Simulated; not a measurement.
# Mg/GaN/Zr: conductance against the thickness of the layer, part 2 of 6

Wanted: T(E), the conductance and its decay constant for Mg/GaN/Zr. The lower electrode is Mg hcp(0001), the upper one Zr hcp(0001); the barrier is GaN wurtzite(0001) (whole bilayers). In the first transport cell, after relaxation, the nearest pair of electrode and barrier is Mg–N at 2.42 Å, at a slant, at the lower face and Zr–Ga at 3.00 Å, at a slant, at the upper one. All share a net of side 3.205 Å, which strains the lower electrode by +0.5 %, the upper one by -0.8 % and the barrier by -0.5 %, against typed lattice constants near PBE's. The first steps treat the bulk electrodes alone.

PBE DFT, plane waves, PAW files (the session's first sound run).

So far: The structure; Layer spacing of the electrode, electrode Mg hcp(0001); The strained electrode, electrode Zr hcp(0001).

### 4. Relaxing the interfaces

System of this step: Mg/GaN/Zr. The cell holds 16 atoms: 4 Mg, 4 N, 4 Ga and 4 Zr. Cell: a = 3.205 Å, b = 3.205 Å, c = 43.609 Å, α = 90.0°, β = 90.0°, γ = 120.0°. Vacuum lies along c.

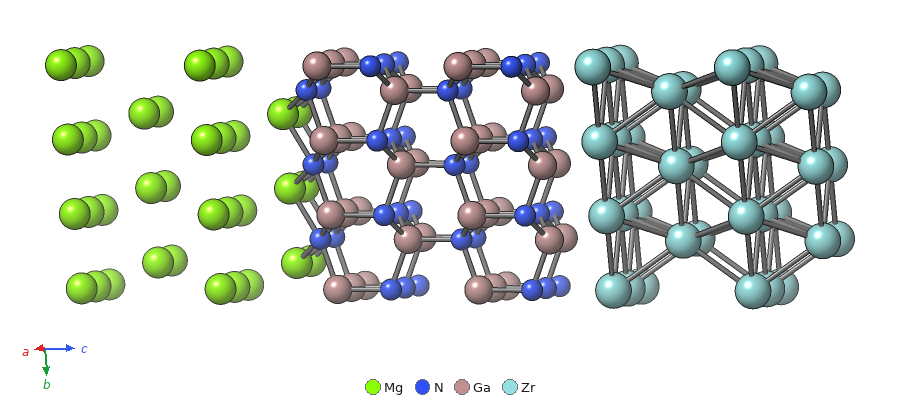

The cell of this step (magnesium green, nitrogen blue, gallium pink, zirconium light teal). 2×3×1 cells are drawn. Some periodic images of atoms are drawn too.

Tunnelling depends exponentially on distance, so the interfaces are relaxed first. A short slab in vacuum serves: only the barrier and the layers next to it are taken over, and later cells can add or drop layers in the barrier's middle. The dipole correction removes the field that unlike faces would set up across the vacuum.

Contents of input.yaml:

```yaml
crystal:
  lattice:
    - [3.205, 0.0, 0.0]
    - [-1.6025, 2.7756114191, 0.0]
    - [0.0, 0.0, 43.6088858716]
  atoms:
    - { symbol: Mg, position: [0.0, 0.0, 0.1834488509] }
    - { symbol: Mg, position: [0.33333333, 0.66666667, 0.242759205] }
    - { symbol: Mg, position: [0.0, 0.0, 0.3020695591] }
    - { symbol: Mg, position: [0.33333333, 0.66666667, 0.3613799132] }
    - { symbol: "N", position: [0.66666667, 0.33333333, 0.3873730244] }
    - { symbol: Ga, position: [0.0, 0.0, 0.4022007753] }
    - { symbol: "N", position: [0.0, 0.0, 0.4476484345] }
    - { symbol: Ga, position: [0.66666667, 0.33333333, 0.4624761854] }
    - { symbol: "N", position: [0.66666667, 0.33333333, 0.5079238446] }
    - { symbol: Ga, position: [0.0, 0.0, 0.5227515954] }
    - { symbol: "N", position: [0.0, 0.0, 0.5681992546] }
    - { symbol: Ga, position: [0.66666667, 0.33333333, 0.5830270055] }
    - { symbol: Zr, position: [0.0, 0.0, 0.6377569402] }
    - { symbol: Zr, position: [0.66666667, 0.33333333, 0.6973550098] }
    - { symbol: Zr, position: [0.0, 0.0, 0.7569530795] }
    - { symbol: Zr, position: [0.66666667, 0.33333333, 0.8165511491] }
kpoints:
  mp_grid: { grid: [8, 8, 1] }
scf:
  occupations: { method: fermi_dirac, width: 0.1 }
  max_iter: 150
hamiltonian:
  xc: pbe
efield:
  axis: 3
  dipole_correction: true
relax:
  f_tol: 0.04
  max_steps: 60
output:
  forces: true
```

Started as:

```
$ dft run input.yaml --threads 4 --pin off --max-ram 10240MiB --backend cpu --events-out ev --progress --plain --runs-dir out
```

Numbers of over 12 decimals in the logs are rounded to 6 here.

The program printed:

```text
[...]
Crystal: 16 atoms, lattice volume = 387.937 Å³
Basis set: ecut = 420 eV, 7669 PW (Γ), exchange–correlation on 48×48×600 points (8 copies of the dense FFT grid, shifted against one another)
Bands: 96, of which v1, the nominal top of the filled ones, is band 80 counted from 1 (79 counted from 0)
Symmetry: 6 space group operations
[...]
k-points: 10 of 64 (time reversal used)
[...]
SCF iter   1: F=—  HF=-41099.828597 eV  |F-HF|=—  |Δ(HF+E_count)|=         —  Δρ=5.32e-3  dr2=5.36e0  ethr=1.77e-3  p=-0.019 e·Å  D=-9.05e-3 V/Å  ΔV_dip=0.39 eV  dr2_dipole=1.08e0  V_vac-E_F(+/−)=4.20/3.80 eV  ⟨swp⟩=12.2  Hψ=4733  notcnv=0
efield: sawtooth ramp at fractional position 0.9500 (placed from the atoms, in the widest stretch of the axis that holds none; the zero of the levels goes with the place), width 0.1000; the density the first Hamiltonian is built on has a dipole p = -0.019 e·Å; the dipole correction subtracts the counter field D = -9.05e-3 V/Å, which shifts the + side's vacuum level by +0.39 eV against the − side's; the planar-averaged density in the ramp window peaks in size at 1.1e-4 e/Å³
[...]
SCF iter   2: F=—  HF=-41099.764618 eV  |F-HF|=—  |Δ(HF+E_count)|=   6.40e-2  Δρ=4.02e-3  dr2=4.02e0  ethr=1.77e-3  p=-0.020 e·Å  D=-9.49e-3 V/Å  ΔV_dip=0.41 eV  dr2_dipole=1.86e0  V_vac-E_F(+/−)=4.21/3.80 eV  ⟨swp⟩=3.2  Hψ=1259  notcnv=0  defer=4
[...]
SCF iter   7: F=-41099.702370 eV  HF=-41099.702387 eV  |F-HF|=1.71e-5  |Δ(HF+E_count)|=   3.43e-6  Δρ=2.29e-5  dr2=1.28e-5  ethr=2.50e-8  p=-0.023 e·Å  D=-1.07e-2 V/Å  ΔV_dip=0.47 eV  dr2_dipole=6.84e-6  V_vac-E_F(+/−)=4.19/3.72 eV  ⟨swp⟩=3.8  Hψ=3461  notcnv=0
WARN: efield: at this solve's end the planar-averaged density reaches 3.41e-5 e/Å³ inside the ramp window [0.9271, 0.0729] (bound 1e-5 e/Å³); the window's nearer edge stands 4.82 Å from this solve's nearest atom along the axis. Its work functions, free energy, forces, stress, dipole, levels and responses can be off, and this figure does not tell by how much. A short vacuum, a low `basis.ecutwfc` or `basis.ecutrho_ratio` and negative occupations (`scf.occupations.method`) can put density there. See the manual's quickstart, § The vacuum guard
SCF 1 converged in 7 iterations: F = -41099.702370 eV  dr2 = 1.28e-5
[...]
relax step   1: F+E_penalty+E_count = -41099.70236968 eV  Δ(F+E_penalty+E_count) = +0.000e0 eV  max|allowed force component| = 3.686e0 eV/Å  Δτ_max = 0.0000 Å  (7 SCF iters, dr2 threshold 4.00e-5 eV, accepted)
[...]
SCF iter   1: F=—  HF=-41100.555300 eV  |F-HF|=—  |Δ(HF+E_count)|=         —  Δρ=8.28e-3  dr2=1.10e0  ethr=6.85e-4  p=-0.023 e·Å  D=-1.07e-2 V/Å  ΔV_dip=0.47 eV  dr2_dipole=2.02e-1  V_vac-E_F(+/−)=4.22/3.75 eV  ⟨swp⟩=1.0  Hψ=3613  notcnv=0  defer=2
efield: sawtooth ramp at fractional position 0.9500 (handed on by an earlier solve), width 0.1000; the density the first Hamiltonian is built on has a dipole p = -0.023 e·Å; the dipole correction subtracts the counter field D = -1.07e-2 V/Å, which shifts the + side's vacuum level by +0.47 eV against the − side's; the planar-averaged density in the ramp window peaks in size at 2.3e-5 e/Å³
[...]
SCF iter   2: F=—  HF=-41100.490028 eV  |F-HF|=—  |Δ(HF+E_count)|=   6.53e-2  Δρ=4.65e-3  dr2=4.30e-1  ethr=6.85e-4  p=-0.016 e·Å  D=-7.67e-3 V/Å  ΔV_dip=0.33 eV  dr2_dipole=2.15e-2  V_vac-E_F(+/−)=4.03/3.70 eV  ⟨swp⟩=3.4  Hψ=1781  notcnv=0  defer=2
[...]
SCF iter   6: F=-41100.448613 eV  HF=-41100.448643 eV  |F-HF|=3.04e-5  |Δ(HF+E_count)|=   5.29e-5  Δρ=6.29e-5  dr2=3.52e-5  ethr=6.25e-8  p=-0.022 e·Å  D=-1.02e-2 V/Å  ΔV_dip=0.44 eV  dr2_dipole=1.29e-5  V_vac-E_F(+/−)=4.15/3.70 eV  ⟨swp⟩=3.1  Hψ=3761  notcnv=0
[...]
SCF 2 converged in 6 iterations: F = -41100.448613 eV  dr2 = 3.52e-5
relax step   2: F+E_penalty+E_count = -41100.44861277 eV  Δ(F+E_penalty+E_count) = -7.462e-1 eV  max|allowed force component| = 1.850e0 eV/Å  Δτ_max = 0.1963 Å  (6 SCF iters, dr2 threshold 1.00e-4 eV, accepted)
[...]
SCF iter   6: F=-41100.747554 eV  HF=-41100.747589 eV  |F-HF|=3.53e-5  |Δ(HF+E_count)|=   8.11e-6  Δρ=8.25e-5  dr2=5.29e-5  ethr=6.25e-8  p=-0.023 e·Å  D=-1.05e-2 V/Å  ΔV_dip=0.46 eV  dr2_dipole=1.64e-6  V_vac-E_F(+/−)=4.18/3.72 eV  ⟨swp⟩=3.0  Hψ=3616  notcnv=0
[...]
SCF 3 converged in 6 iterations: F = -41100.747554 eV  dr2 = 5.29e-5
[...]
relax step   3: F+E_penalty+E_count = -41100.74755360 eV  Δ(F+E_penalty+E_count) = -2.989e-1 eV  max|allowed force component| = 3.944e-1 eV/Å  Δτ_max = 0.1930 Å  (6 SCF iters, dr2 threshold 1.00e-4 eV, accepted)
[...]
relax step   4: F+E_penalty+E_count = -41100.79601403 eV  Δ(F+E_penalty+E_count) = -4.846e-2 eV  max|allowed force component| = 2.210e-1 eV/Å  Δτ_max = 0.1917 Å  (7 SCF iters, dr2 threshold 9.72e-6 eV, accepted)
[...]
relax step   5: F+E_penalty+E_count = -41100.80044902 eV  Δ(F+E_penalty+E_count) = -4.435e-3 eV  max|allowed force component| = 4.836e-2 eV/Å  Δτ_max = 0.0621 Å  (7 SCF iters, dr2 threshold 3.05e-6 eV, accepted)
SCF iter   1: F=—  HF=-41100.801246 eV  |F-HF|=—  |Δ(HF+E_count)|=         —  Δρ=2.59e-4  dr2=1.21e-3  ethr=1.28e-5  p=-0.025 e·Å  D=-1.18e-2 V/Å  ΔV_dip=0.52 eV  dr2_dipole=1.22e-5  V_vac-E_F(+/−)=4.18/3.67 eV  ⟨swp⟩=2.0  Hψ=1517  notcnv=0  defer=3
[...]
SCF iter   6: F=-41100.800839 eV  HF=-41100.800839 eV  |F-HF|=9.30e-8  |Δ(HF+E_count)|=   3.22e-8  Δρ=3.60e-6  dr2=8.66e-8  ethr=6.25e-11  p=-0.025 e·Å  D=-1.17e-2 V/Å  ΔV_dip=0.51 eV  dr2_dipole=2.96e-8  V_vac-E_F(+/−)=4.18/3.66 eV  ⟨swp⟩=3.3  Hψ=3665  notcnv=0
[...]
SCF 6 converged in 6 iterations: F = -41100.800839 eV  dr2 = 8.66e-8
relax step   6: F+E_penalty+E_count = -41100.80083861 eV  Δ(F+E_penalty+E_count) = -3.896e-4 eV  max|allowed force component| = 1.404e-2 eV/Å  Δτ_max = 0.0061 Å  (6 SCF iters, accepted)
SCF converged after 6 iterations
Free energy (F): -41100.800839 eV
[...]
Internal energy: -41100.599536 eV  (E = F + TS)
E sigma→0 (E₀):  -41100.700187 eV
Entropy (-TS):   -0.201303 eV (-12.581 meV/atom)
Fermi energy:    6.275843 eV
Dipole field:    D = -0.011575 V/Å  (p = -0.024816 e·Å, saw-weighted, corrected)
Work function:   Φ+ = 4.1725 eV   Φ− = 3.6679 eV
Levels:          The Fermi level and band energies are counted from a zero that moves with the ramp; work functions are not
Vacuum region:   at the solve's end the planar-averaged density reaches 3.34e-5 e/Å³ inside the ramp window [0.9271, 0.0729] (bound 1e-5 e/Å³)
[...]
--- Forces (eV/Å), atoms counted from 1 ---
  atom   1  Mg     0.00000000     0.00000000    -0.00041083
  atom   2  Mg     0.00000000    -0.00000000     0.00110308
  atom   3  Mg     0.00000000     0.00000000    -0.00134138
  atom   4  Mg     0.00000000    -0.00000000    -0.00595582
  atom   5  N      0.00000000    -0.00000000     0.00837660
  atom   6  Ga     0.00000000     0.00000000    -0.00208347
  atom   7  N      0.00000000     0.00000000     0.00455976
  atom   8  Ga     0.00000000    -0.00000000    -0.00981467
  atom   9  N      0.00000000    -0.00000000     0.01404070
  atom  10  Ga     0.00000000     0.00000000    -0.01225283
  atom  11  N      0.00000000     0.00000000     0.01159608
  atom  12  Ga     0.00000000    -0.00000000    -0.00344181
  atom  13  Zr    -0.00000000     0.00000000    -0.00385621
  atom  14  Zr     0.00000000    -0.00000000    -0.00086032
  atom  15  Zr    -0.00000000     0.00000000     0.00018208
  atom  16  Zr     0.00000000    -0.00000000     0.00017545
  max |Σ_I F_I| component: 1.64e-5 eV/Å
--- Relaxed structure (6 steps of the walk, 6 accepted, 0 SCFs on fresh bases) ---
  F+E_penalty+E_count = -41100.80083861 eV   max|allowed force component| = 1.404e-2 eV/Å
  atoms:
    - { symbol: Mg, position: [3.87335286114478e-17, -8.326672674348918e-17, 0.176482] }
    - { symbol: Mg, position: [0.333333, 0.666667, 0.235758] }
    - { symbol: Mg, position: [3.6112562097917495e-17, -8.326672674348918e-17, 0.293601] }
    - { symbol: Mg, position: [0.333333, 0.666667, 0.350801] }
    - { symbol: N, position: [0.666667, 0.333333, 0.386666] }
    - { symbol: Ga, position: [5.605750361668292e-17, -8.326672674348918e-17, 0.405166] }
    - { symbol: N, position: [5.4256894650205236e-17, -8.326672674348918e-17, 0.449581] }
    - { symbol: Ga, position: [0.666667, 0.333333, 0.465514] }
    - { symbol: N, position: [0.666667, 0.333333, 0.509998] }
    - { symbol: Ga, position: [5.649929699417547e-17, -8.326672674348918e-17, 0.525970] }
    - { symbol: N, position: [5.4766611540971e-17, -8.326672674348918e-17, 0.570424] }
    - { symbol: Ga, position: [0.666667, 0.333333, 0.587552] }
    - { symbol: Zr, position: [5.799507294740254e-17, -8.326672674348918e-17, 0.641833] }
    - { symbol: Zr, position: [0.666667, 0.333333, 0.700348] }
    - { symbol: Zr, position: [5.959494887653116e-17, -8.326672674348918e-17, 0.761946] }
    - { symbol: Zr, position: [0.666667, 0.333333, 0.818232] }
```

Wall time 82 s (4 threads of Arm Neoverse N1, shared host); peak memory 1.2 GiB.

Relaxation path:

| step | energy less that of the first step (eV) | largest force component (eV/Å) |
| --- | --- | --- |
| 1 | 0.0000 | 3.6861 |
| 2 | -0.7462 | 1.8500 |
| 3 | -1.0452 | 0.3944 |
| 4 | -1.0936 | 0.2210 |
| 5 | -1.0981 | 0.0484 |
| 6 | -1.0985 | 0.0140 |

The run keeps the 6 symmetry operations that it works with, so distortions that break them were not tested.

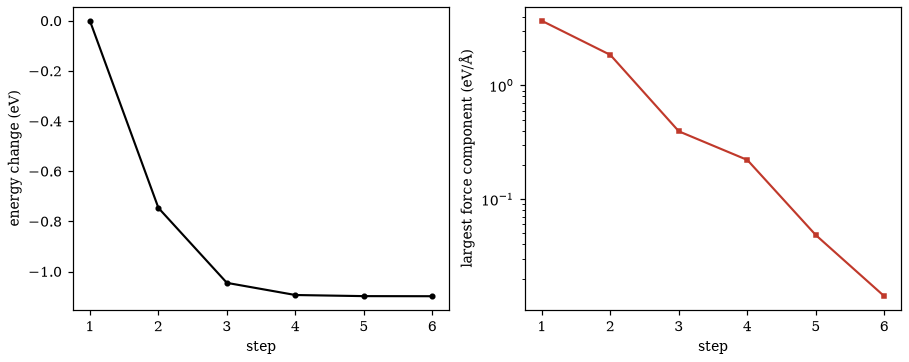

Energy and largest force along the relaxation.

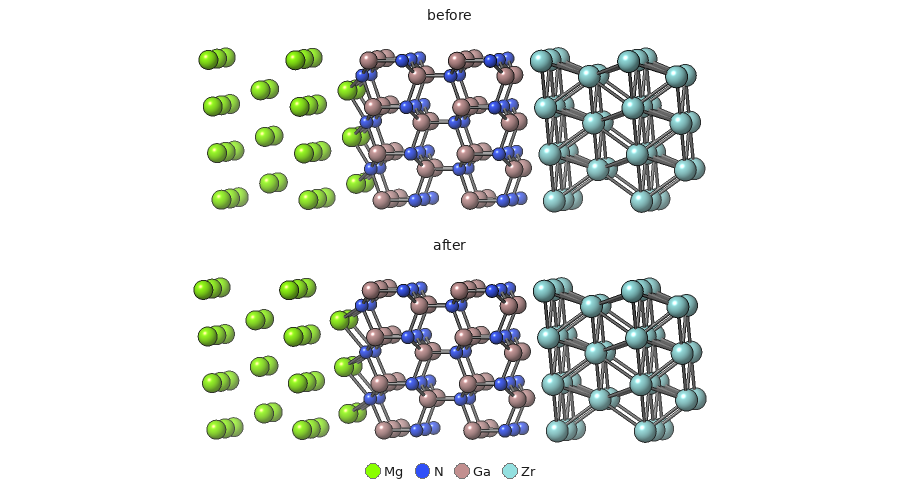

Before and after, at one scale.

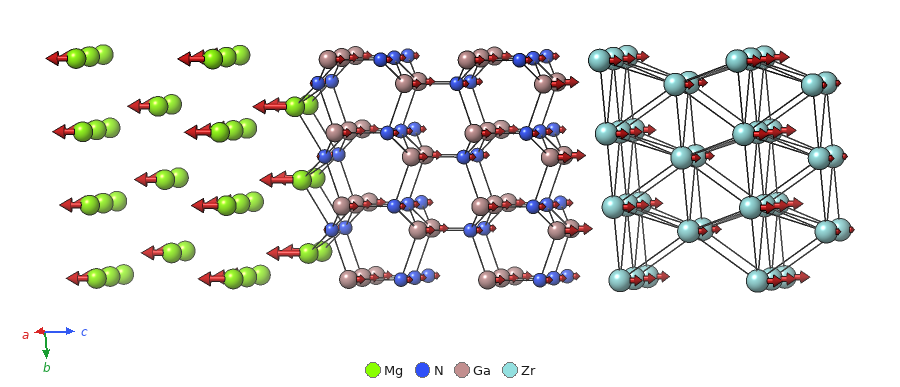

Displacements in the relaxation, exaggerated; the longest in the cell stands for 0.46 Å. 2×3×1 cells are drawn. Some periodic images of atoms are drawn too.

The atoms that moved most (Å):

| atom | dx | dy | dz | length |
| --- | --- | --- | --- | --- |
| Mg4 | 0.000 | 0.000 | -0.461 | 0.461 |
| Mg3 | 0.000 | 0.000 | -0.369 | 0.369 |
| Mg2 | 0.000 | 0.000 | -0.305 | 0.305 |
| Mg1 | 0.000 | 0.000 | -0.304 | 0.304 |
| Zr15 | 0.000 | 0.000 | 0.218 | 0.218 |
| Ga12 | 0.000 | 0.000 | 0.197 | 0.197 |
| Zr13 | 0.000 | 0.000 | 0.178 | 0.178 |
| Ga10 | 0.000 | 0.000 | 0.140 | 0.140 |

This step gave:

```
free energy  : -41100.8008 eV
Fermi energy : 6.276 eV
```

The largest force component on a free atom ends at 0.014 eV/Å. At one or more of this run's solves the program warned of density in the dipole ramp over its bound, where dipole, forces and levels can be off.

(Part 2 of 6 ends here.)

[Logs are printed without paths, hosts, clocks, repeated set-up lines and the standing remarks that a program may print on its own settings, such as how far it seeks lower states.]

[Hosts, paths, dates, database ids (printed as entryN), source tags and the programs' standing remarks are cut or masked in the printed files.]
